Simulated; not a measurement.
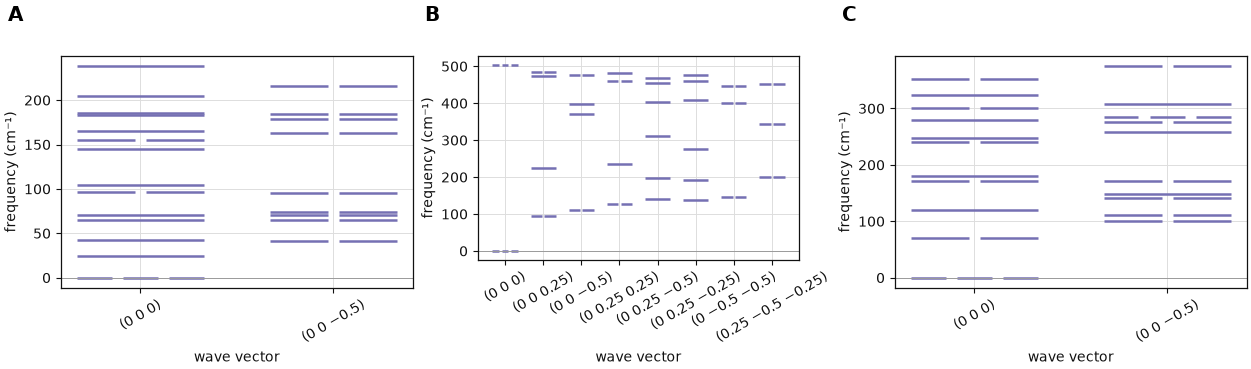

Each panel shows the phonon frequencies at several wave vectors (in fractions of the reciprocal vectors of the given cell) for one of these solids: LiCl, P3_221 (No. 154), 20.5 Å³/atom; Si, Fd-3m (No. 227), 20.5 Å³/atom; YbCl₂, Pnnm (No. 58), 29.3 Å³/atom.

Computed with an electronic-structure code: harmonic phonon frequencies at the irreducible points of a q mesh with atoms at rest in the given cell, q in fractions of the reciprocal cell vectors, no long-range term at q = 0, imaginary frequencies are negative, the first points where there are many; plane waves with PAW datasets. Level: PBE, no spin polarisation.

> Which panel belongs to which solid?

A is YbCl₂ (modes from 0.0 to 237.9 cm⁻¹); B is Si (modes from 0.0 to 502.9 cm⁻¹); C is LiCl (modes from 0.0 to 374.4 cm⁻¹).

For LiCl, limits of the calculation: vibrations at or below zero.

For Si, limits of the calculation: a crossing between the sampled k points may be missed; response not fully shown to be converged on the k mesh.

For YbCl₂, limits of the calculation: f shell without U.

Time and hardware: 3 timed runs behind this (PBE phonon) took 81 s to 6.3 min of wall time each, on 1 to 4 threads of Arm Neoverse V1 or Arm Neoverse V2. The hosts were shared, so the times are rough. The program was a development build.
